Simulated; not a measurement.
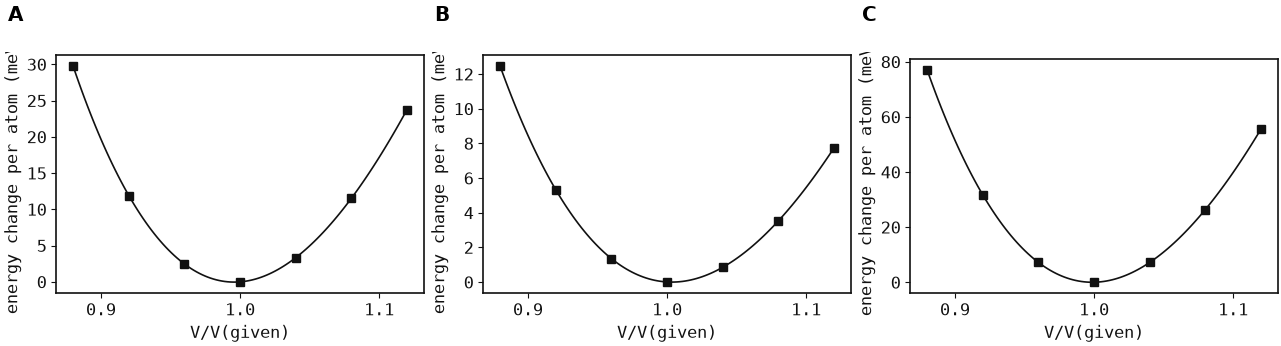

Each panel shows the energy change per atom against V/V(given) for one of these solids: B, Fd-3m (No. 227), 8.5 Å³/atom; Cs, P6_3/mmc (No. 194), 131.4 Å³/atom; Yb, P6_3/mmc (No. 194), 38.8 Å³/atom.

How it was computed, with an electronic-structure code: plane-wave DFT, scalar-relativistic PAW made under PBE with cores redone for the functional, no dispersion; the given relaxed cell is scaled uniformly, energy at zero smearing counts from the unscaled cell, pressure at the given Fermi-Dirac smearing is positive in compression. Level: RPBE, no spin polarisation.

### Which panel belongs to which solid?

A is Yb (energy change per atom from 0.00 meV to 29.74 meV, V0 38.67 Å³/atom, B0 15.2 GPa); B is Cs (energy change per atom from 0.00 meV to 12.45 meV, V0 131.8 Å³/atom, B0 1.65 GPa); C is B (energy change per atom from 0.00 meV to 77.02 meV, V0 8.462 Å³/atom, B0 170 GPa).

Run times: 21 timed runs behind this (RPBE equation of state) needed 0.58 to 6 s of wall time each (median 3.3 s), on 2 threads of Intel Xeon 6975P-C (Granite Rapids) or Intel Xeon Platinum 8488C (Sapphire Rapids). Shared hosts; development build.
